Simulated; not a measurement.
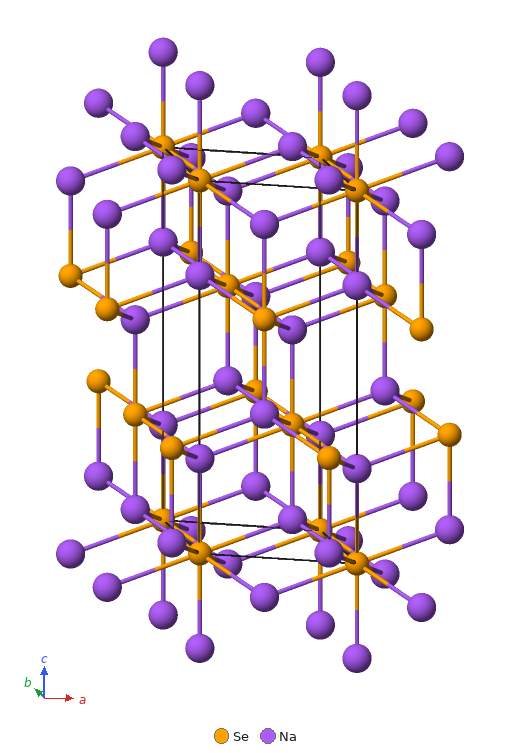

An orthographic ball-and-stick view of the structure, slightly off an axis. The conventional unit cell is drawn as a box. Periodic images bonded to atoms of the box are shown as well.

Na₂Se, space group R-3m (No. 166), a = 4.796 Å, b = 4.796 Å, c = 11.120 Å, α = 90.00°, β = 90.00°, γ = 120.00°. The initial geometry was a structure type filled with these elements by a generator (whether the compound takes this form wasn't checked). The cell was then strained or its atoms displaced on purpose. It was run through an electronic-structure code as a DFT input.

This one geometry was computed with an electronic-structure code (DFT, plane waves, PAW) at three levels of theory: HSE06, r2SCAN and PBE. It was relaxed with r2SCAN and then strained.

How does the band gap change with the level of theory?

PBE: a gap of 2.11 eV, direct; r2SCAN: a gap of 2.69 eV, direct; HSE06: a gap of 3.04 eV, direct.

Collect the results in a table.

| level | cutoff (eV) | k-mesh of the run's cell | gap (eV) | pressure (GPa) |
| --- | --- | --- | --- | --- |
| HSE06 | 420 | 4×4×4 | 3.04 | 1.9 |
| r2SCAN | 500 | 6×6×6 | 2.69 | 1.6 |
| PBE | 420 | 6×6×6 | 2.11 | 2.4 |

Gaps are taken on the k-mesh or band path of each run.

Wall-clock times with 3 atoms in the input: PBE single point, 2.7 s; r2SCAN single point, 5.2 s; HSE06 single point, 55 s. They ran on 4 threads (processor not recorded). Launch command: `dft run input.yaml --threads 4 --pin off --max-ram 3686MiB --backend cpu --events-out ev --progress --plain --runs-dir out`. Each time covers all that its run computed. The program was a development build.
